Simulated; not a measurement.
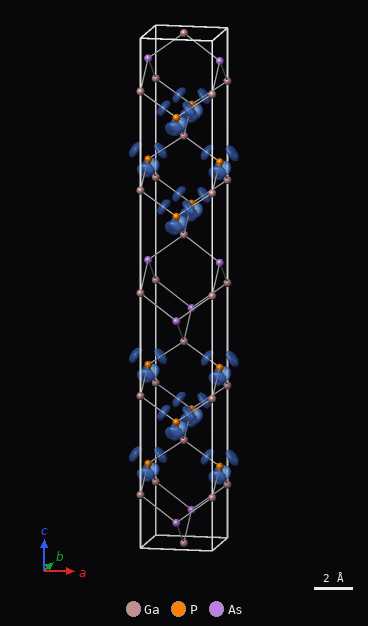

Figure 1: Ga5As2P3. Isosurface of the electron localisation function at 0.85 (blue), seen slightly off an axis. Core shells and regions of very low density are left out. Sticks mark near contacts.

Space group I-4m2; a structure generated by program, which may or may not match a known phase; computed pressure about −5 GPa in this cell.

These are results of an electronic-structure code, DFT LDA, scalar-relativistic, plane waves, PAW, not measurements.

In a PAW calculation such maps are meaningful between the atoms, not at the nuclei.

What do the ELF domains correspond to?

The ELF exceeds this value in 24 lobes of the valence shell of P pointing towards Ga (polar bonds), counted in one cell of 20 atoms. Any copies at cell faces, edges or corners count once.

Values along some short contacts:
Ga–P (2.40 Å): the ELF peaks at about 0.90 in the valence shell of P, 0.9 Å from its nucleus, and is about 0.75 at the midpoint. Ga–As (2.46 Å): the ELF peaks at about 0.75 between the atoms; localised, covalent bonding.

Does the calculation give a band gap?

It is gapped, with a Kohn–Sham gap of 0.71 eV on the k-point mesh (the band edges may lie off the mesh, which would make the gap smaller).

Timing: the LDA single point behind this (10 atoms in its input) took 7.5 min of wall time on 4 threads of Intel Xeon at 2.5 GHz (Skylake/Cascade Lake), with a peak memory of 3 GiB. Launch command: `dft run input.yaml --threads 4 --pin off --max-ram 8192MiB --backend cpu --events-out ev --progress --plain --runs-dir out`. The host was shared with other jobs. The program was a development build.
